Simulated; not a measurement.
Co (I4_1/amd, No. 141): the geometry relaxed with the program, DFT, r2SCAN, plane waves (500 eV) with PAW, scalar-relativistic; the starting structure was generated, so it need not be a known form of this composition.

```cif
data_structure
_symmetry_space_group_name_H-M 'I4_1/amd:1'
_symmetry_Int_Tables_number 141
_cell_length_a 4.2404
_cell_length_b 4.2404
_cell_length_c 2.4256
_cell_angle_alpha 90.000
_cell_angle_beta 90.000
_cell_angle_gamma 90.000
_cell_volume 43.61
loop_
_atom_site_label
_atom_site_type_symbol
_atom_site_symmetry_multiplicity
_atom_site_Wyckoff_symbol
_atom_site_fract_x
_atom_site_fract_y
_atom_site_fract_z
_atom_site_occupancy
Co1 Co 4 a 0.00000 0.00000 0.00000 1
```

What will a dark-field STEM-like image along [001] show? The image is simulated as a sum over atoms of Z^1.6, blurred by a 1.11 Å probe (no channelling). The probe carries 25 % of its weight in a tail 2.5 times as wide. Shot noise and the speckle of an amorphous layer were added.

Answer. The columns repeat on a square net with a repeat of 2.12 Å (plane group p4mm). All columns are alike (Co). The shortest distance between visible columns is 2.12 Å in projection. Along the beam the structure repeats every 2.43 Å (by the cell; the image doesn't show it).

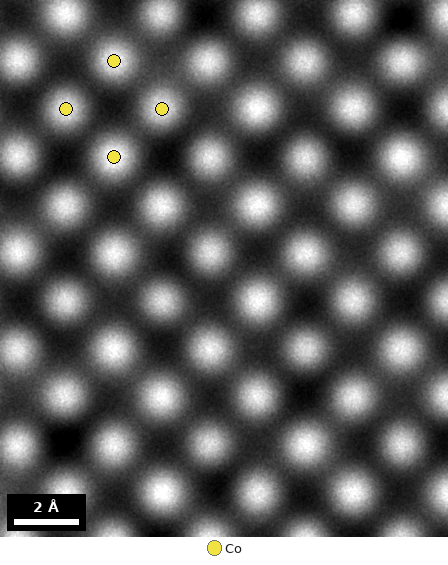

The simulated image, with the columns of the model marked in one corner.

Timing: the r2SCAN relaxation behind this (2 atoms in its input) took 5.9 min of wall time on one thread of Intel Xeon Platinum 8259CL (Skylake/Cascade Lake). The command was `dft run input.yaml --threads 1 --pin off --max-ram 3584MiB --backend cpu --events-out ev --progress --plain --runs-dir out`. The host was shared, and the program was a development build.
